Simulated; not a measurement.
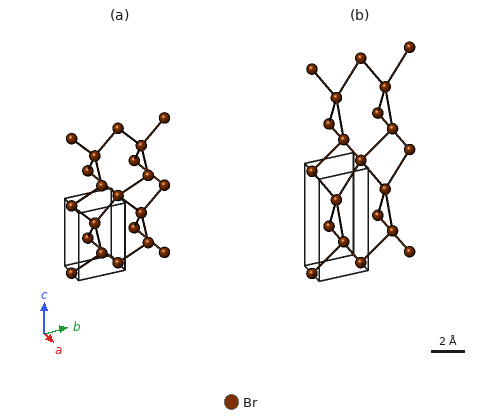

The structure of crystalline Br (a generated structure, set up in P6_422) (coarse preliminary run) before (left) and after (right) a relaxation, at one scale.

Style: ball-and-stick. Shown: the cell of the calculation, repeated 1 × 2 × 2 with one cell outlined, slightly off an axis.

Theory: DFT PBE, scalar-relativistic, plane waves, PAW.

Input
```yaml
crystal:
  lattice:
    - [3.87687772, 0.0, 0.0]
    - [-1.93843886, 3.3574746, 0.0]
    - [0.0, 0.0, 4.24524357]
  atoms:
    - { symbol: Br, position: [0.0, 0.5, 0.33333333] }
    - { symbol: Br, position: [0.5, 0.5, 0.66666667] }
    - { symbol: Br, position: [0.5, 0.0, 0.0] }
basis:
  ecutwfc: 420
kpoints:
  mp_grid: { grid: [6, 6, 4] }
hamiltonian:
  xc: pbe
scf:
  occupations: { method: gaussian, width: 0.1 }
  lower_state_search: "off"
output:
  forces: true
  stress: true
  eigenvalues: true
relax:
  adjacent_minimum: "off"
  f_tol: 0.04
  max_steps: 70
  cell: { stress_tol: 0.4 }
```

Launched with:
```bash
dft run input.yaml --threads 1 --pin off --max-ram 2560MiB --backend cpu --events-out ev --progress --plain --runs-dir out
```

> Summarise the run.

The energy falls by 1833 meV per atom in 11 accepted moves (13 points after the start). All forces vanish by symmetry, so only the cell relaxes. Pressure: 60.33 GPa at the start and −0.17 GPa at the end. At 2 points the geometry stayed and the basis and grid were re-selected for the new cell (energy shift of 59.5 meV per atom at most each time). The atoms keep their places relative to the cell (all moves are under 0.005 Å). The drawn cell changes as follows: a = b 3.877 → 4.076 Å (+5.1 %), c 4.245 → 6.455 Å (+52.1 %); the volume changes by +68.1 %. Near-neighbour distances that change, for instance: Br1–Br2 2.400 → 2.964 Å. Among the angles between lasting bonds that change: Br2–Br1–Br2 107.7° → 86.9°, Br2–Br1–Br3 91.2° → 106.9°, Br2–Br1–Br3 132.4° → 139.8°. The space group stays P6_422 (No. 181). The run took 29 s on 1 thread of Intel(R) Xeon(R) Processor @ 2.70GHz, on a shared host, peak memory 0.38 GiB.

Limits of the set-up: the k-point mesh may be coarse for a cell with partly filled bands; an odd number of electrons was run without spin polarisation, which fails if the electron would localise.
